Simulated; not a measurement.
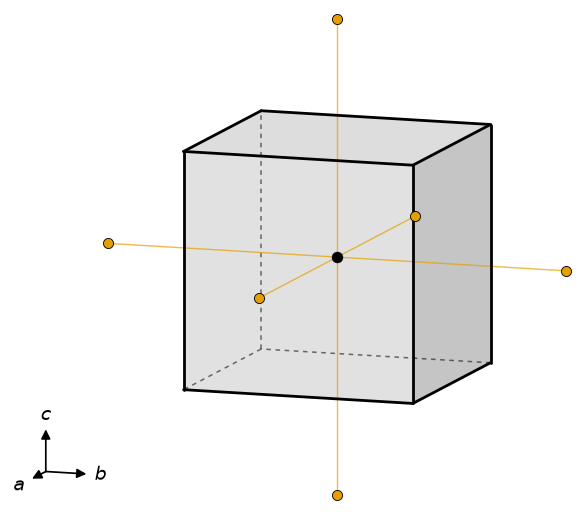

Crystal: ZnO, the input geometry of an electronic-structure calculation (not necessarily at equilibrium); the starting structure was generated, so it need not be a known form of this composition. The Wigner–Seitz cell of the crystal's lattice, with lines to the lattice points that define its faces. All values are computed from the atomic coordinates in the standard setting (tolerance 0.002 Å).

a = 2.646 Å, b = 2.646 Å, c = 2.646 Å, α = 90.00°, β = 90.00°, γ = 90.00°; space group No. 221, Pm-3m.

### Describe the polyhedron.

A parallelepiped: 6 faces (6 with 4 edges), 12 edges, 8 vertices. Its volume is that of the primitive cell, 18.5 Å³.

### Which lattice vectors do the faces bisect?

| example | length (Å) | faces | edges of each | area (Å²) |
| --- | --- | --- | --- | --- |
| a | 2.65 | 6 | 4 | 7.0 |

Time and hardware: the HSE06 single point behind this (2 atoms in its input) took 2.8 s of wall time on 4 threads of Arm Neoverse V1. The host was shared, and the program was a development build.
